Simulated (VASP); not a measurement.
This input was run:

run.py:
```python
from ase.calculators.vasp import Vasp
from ase.dft.bandgap import bandgap
from ase.io import read

atoms = read('Si.cif')
atoms.set_initial_magnetic_moments([[0.5, 0.0, 0.0]])
calc = Vasp(
    directory='calc',
    xc='rpbe',
    pp='PBE',
    setups='materialsproject',
    prec='Accurate',
    encut=520,
    ediff=1e-07,
    ismear=0,
    sigma=0.1,
    lreal=False,
    lasph=True,
    nelm=80,
    algo='Fast',
    isif=2,
    lwave=False,
    lcharg=True,
    lnoncollinear=True,
    lorbit=11,
    ivdw=11,
    kpts=[7, 7, 7],
    gamma=True,
)
atoms.calc = calc

print('energy (eV):', atoms.get_potential_energy())
print('free energy (eV):', atoms.get_potential_energy(force_consistent=True))
efermi = calc.get_fermi_level()
print('Fermi level (eV):', efermi)
path = atoms.cell.bandpath(npoints=40, eps=1e-4)
print('path:', path.path)
calc.set(kpts=path.kpts, reciprocal=True, icharg=11, isym=0, lcharg=False)
calc.calculate(atoms)
print('gap on the path (eV):', bandgap(calc, efermi=efermi)[0])
print('direct gap on the path (eV):', bandgap(calc, efermi=efermi, direct=True)[0])
```

Si.cif:
```cif
data_Si
_cell_length_a 2.53211000
_cell_length_b 2.53211000
_cell_length_c 2.53211000
_cell_angle_alpha 90.00000000
_cell_angle_beta 90.00000000
_cell_angle_gamma 90.00000000
_space_group_name_H-M_alt 'P1'
_space_group_name_Hall 'P 1'
_space_group_IT_number 1
loop_
_space_group_symop_operation_xyz
'x,y,z'
loop_
_atom_site_label
_atom_site_type_symbol
_atom_site_symmetry_multiplicity
_atom_site_Wyckoff_symbol
_atom_site_fract_x
_atom_site_fract_y
_atom_site_fract_z
_atom_site_occupancy
Si1 Si 1 a 0.5000000000 0.5000000000 0.5000000000 1
```

System: simple cubic Si, space group Pm-3m (No. 221), 1 atom in the cell.

Computed with VASP: RPBE with D3 dispersion, VASP PAW PBE potentials, release 64 (Si), non-collinear spin, ferromagnetic start that ends with little or no moment, no spin-orbit coupling, 7×7×7 k mesh, 520 eV cutoff, Gaussian smearing of 0.1 eV.

Predict the main features of the band structure. The path is Γ–X–M–Γ–R–X|M–R.

A metal: 6 spinor bands cross the Fermi level along this path (the two partners of a degenerate pair count as two). Bands cross the Fermi level on every line of the path. At M the nearest levels lie 2.73 eV below and 1.62 eV above the Fermi level.

The PAW data sets were made with another functional. The k mesh is thin for a metal, so its Fermi level is uncertain by some hundredths of an eV. The cell was built by a generator and needn't be a form met in nature. Bands are joined in order of energy, so crossings between the computed points show as kinks or gaps.

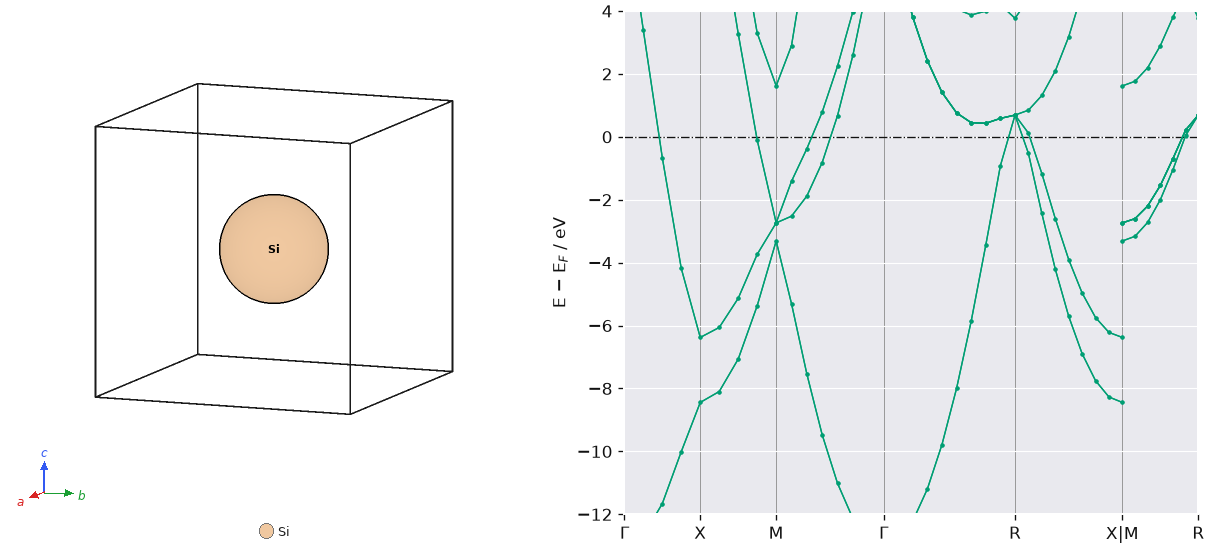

Band structure, beside the structure. Energies are counted from the Fermi level.

Time and hardware: the RPBE+D3 band structure behind this took 23 s of wall time on one MPI rank of Intel Xeon 6975P-C (Granite Rapids). The host was shared with other jobs.
